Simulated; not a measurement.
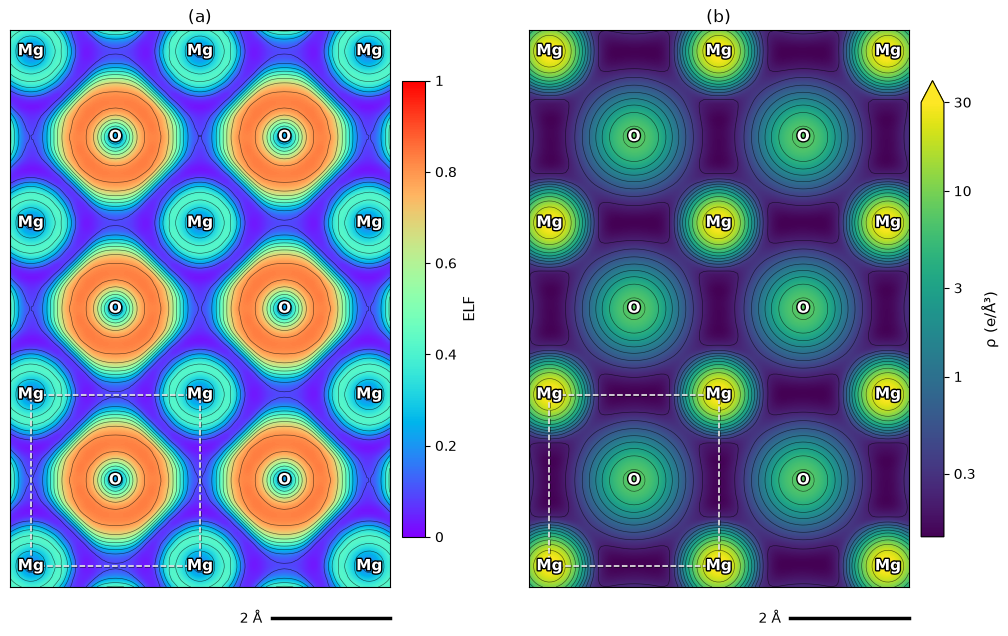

The picture shows: MgO. (a) electron localisation function; (b) valence charge density (pseudo) on the (010) plane of the conventional cell.

Space group Cmcm; a cell that goes back to a database of computed crystals (as listed there, or changed since), not necessarily the ambient phase; started from the TlCl-63 prototype, which need not be the ambient phase.

The calculation used DFT, PBEsol, plane waves, PAW.

In a PAW calculation such maps are meaningful between the atoms, not at the nuclei.

### What do the fields say about this system?

The section cuts through Mg and O sites.
Mg–O (2.04 Å): ρ is about 0.39 e/Å³ halfway; the ELF peaks at about 0.85 in the valence shell of O, 0.6 Å from its nucleus, and is about 0.35 at the midpoint; a largely ionic contact.
Between the atoms the lowest density in this plane is 0.14 e/Å³.

### Does the calculation give a band gap?

It is gapped, with a Kohn–Sham gap of 3.1 eV at the computed k-points (the band edges may lie off the mesh, which would make the gap smaller).

Time and hardware: the PBEsol relaxation behind this (4 atoms in its input) took 45 s on 2 threads of Arm Neoverse V1, with a peak memory of 0.38 GiB. The command was `dft run input.yaml --threads 2 --pin off --max-ram 2211MiB --backend cpu --events-out ev --progress --plain --runs-dir out`. The host was shared, and the program was a development build.
